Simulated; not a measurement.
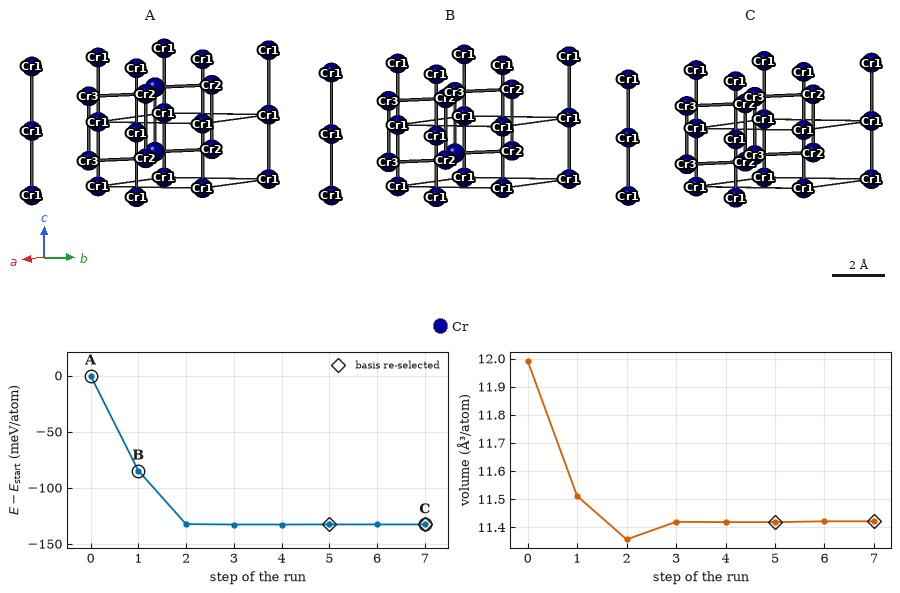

Frames of a relaxation of a crystal of Cr (a generated structure, set up in P6/mmm), marked on the history of the run. A ball-and-stick model of the cell of the calculation, repeated 2 × 1 × 2 with one cell outlined, seen from a free direction.

Phase: omega (AlB2-type).

Theory: DFT, PBEsol, plane waves (420 eV) with PAW, scalar-relativistic. (plane-wave cutoff 420 eV; k-point mesh 9 × 9 × 13; occupations fermi dirac; smearing width 0.1 eV; no spin polarisation; cell and atoms relaxed; force threshold 0.01 eV/Å; at most 60 steps)

Q: Describe the path.

A: The energy falls by 133 meV per atom in 5 accepted moves (7 points after the start). All forces vanish by symmetry, so only the cell relaxes. The pressure goes from −9.94 to −0.01 GPa. At 2 points the geometry stayed and the basis and grid were re-selected for the new cell (energy shift of 0.1 meV per atom at most each time). The atoms keep their places relative to the cell (all moves are under 0.005 Å). Cell: a = b 4.077 → 4.185 Å (+2.6 %), c 2.499 → 2.259 Å (−9.6 %). Volume −4.8 %. Near-neighbour distances that change, for instance: Cr1–Cr1 2.499 → 2.259 Å, Cr2–Cr3 2.354 → 2.416 Å. The space group stays P6/mmm (No. 191). The program noted that a PAW file was made for another functional than the run's. Energy changes below include the shifts from bases selected anew. From step 0 to 1: volume −4.0 %, energy −84.7 meV per atom. From step 1 to 7: volume −0.8 %, energy −47.9 meV per atom.

```json
{"step": "0", "E − E(0), meV/atom": "0.00", "pressure, GPa": "-9.94", "volume, Å³/atom": "11.993", "note": ""}
{"step": "1", "E − E(0), meV/atom": "-84.71", "pressure, GPa": "-1.73", "volume, Å³/atom": "11.511", "note": ""}
{"step": "2", "E − E(0), meV/atom": "-132.37", "pressure, GPa": "1.37", "volume, Å³/atom": "11.357", "note": ""}
{"step": "3", "E − E(0), meV/atom": "-132.72", "pressure, GPa": "-0.03", "volume, Å³/atom": "11.419", "note": ""}
{"step": "4", "E − E(0), meV/atom": "-132.72", "pressure, GPa": "-0.01", "volume, Å³/atom": "11.418", "note": ""}
{"step": "5", "E − E(0), meV/atom": "-132.65", "pressure, GPa": "0.05", "volume, Å³/atom": "11.418", "note": "same geometry, new basis"}
{"step": "6", "E − E(0), meV/atom": "-132.65", "pressure, GPa": "-0.01", "volume, Å³/atom": "11.421", "note": ""}
{"step": "7", "E − E(0), meV/atom": "-132.65", "pressure, GPa": "-0.01", "volume, Å³/atom": "11.421", "note": "same geometry, new basis"}
```

Timing: the PBEsol relaxation behind this (3 atoms in its input) took 12 s on 2 threads of Intel Xeon 6975P-C (Granite Rapids). The command was `dft run input.yaml --threads 2 --pin off --max-ram 5120MiB --backend cpu --events-out ev --progress --plain --runs-dir out`. The host was shared, and the program was a development build.
